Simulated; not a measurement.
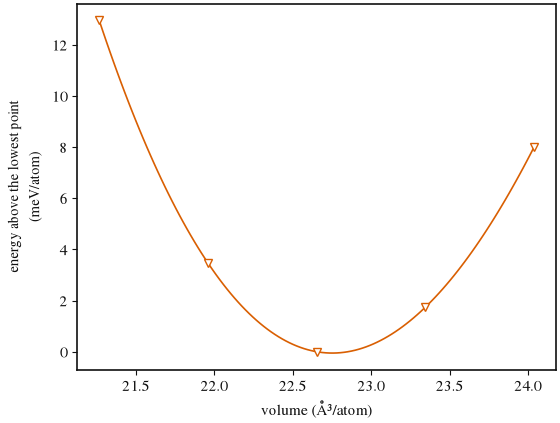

The plot gives the computed energy above the lowest point against volume for Mg, space group Fm-3m (No. 225) (one of a set of cubic test structures, which need not be the stable phase).

How it was computed, with a development build: equation of state of a cubic crystal from periodic Kohn-Sham density functional theory without spin, third-order Birch-Murnaghan fit to the free energies; pressure of the converged LAPW basis. Level: r2SCAN.

structure type fcc; atoms in cell 1; space group number 225; lattice centring face-centred primitive; k mesh 13×13×13; occupation method Fermi–Dirac; occupation width 0.1 eV; datasets all-electron LAPW; density tolerance 1e−09 eV; bands 9; nucleus point; search for lower states default.

From this curve and the settings, what does the calculation give for the pressure at the same points?

The pressure falls from 2.970 GPa at volume 21.27 Å³/atom to −1.916 GPa at 24.04 Å³/atom, and changes sign near 22.76 Å³/atom.

| volume (Å³/atom) | pressure (GPa) |
| --- | --- |
| 21.27 | 2.970 |
| 21.96 | 1.464 |
| 22.65 | 0.170 |
| 23.35 | −0.950 |
| 24.04 | −1.916 |

Limits of the calculation: cubic model structure, not the ambient form.
